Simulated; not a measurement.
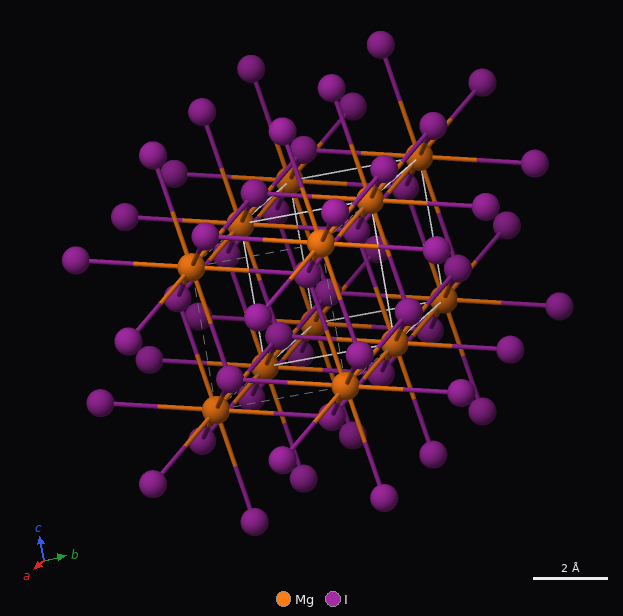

The image is a ball-and-stick drawing of a crystal, viewed slightly off an axis. One simulation cell is drawn solid; the view covers 2×1×1 cells. Some atoms of the next cells are drawn as well.

Input deck:
```yaml
crystal:
  lattice:
    - [0.0, 3.7557205864, 3.7557205864]
    - [3.7557205864, 0.0, 3.7557205864]
    - [3.7557205864, 3.7557205864, 0.0]
  atoms:
    - { symbol: Mg, position: [0.0, 0.0, 0.0] }
    - { symbol: I, position: [0.25, 0.25, 0.25] }
    - { symbol: I, position: [0.75, 0.75, 0.75] }
kpoints:
  mp_grid: { grid: [4, 4, 4] }
hamiltonian:
  xc: lda
scf:
  occupations: { method: fixed }
gw:
  n_empty_bands: 398
  ecut_chi: 140
  qp_bands: [v2, c2]
  qp_kpoints: band_edges
  screening: { model: contour_deformation }
```
Run as:
```sh
dft run input.yaml --threads 2 --pin off --max-ram 3686MiB --backend cpu --events-out ev --progress --plain --runs-dir out
```

Setup: G0W0 on LDA, plane waves, PAW; 420 eV cutoff, the zone sampled with 4×4×4 points, no spin polarisation.

How large a gap does the method give, if there is one?

A semiconductor with a GW gap of 1.59 eV on the k-mesh; by the Kohn–Sham levels that the GW step starts from, with a gap of 0.42 eV, indirect; the smallest direct gap is 0.94 eV.

The cell started as a structure type filled with these elements by a generator (whether the compound takes this form wasn't checked). Earlier steps of the study may have refined or changed the cell and positions. It went into a calculation with the program.

Timing: the run behind this (3 atoms in its input) took 1.8 min (wall time) on 2 threads of AMD EPYC 7R43 (Zen 3), with a peak memory of 0.93 GiB. The host was shared, and the program was a development build.
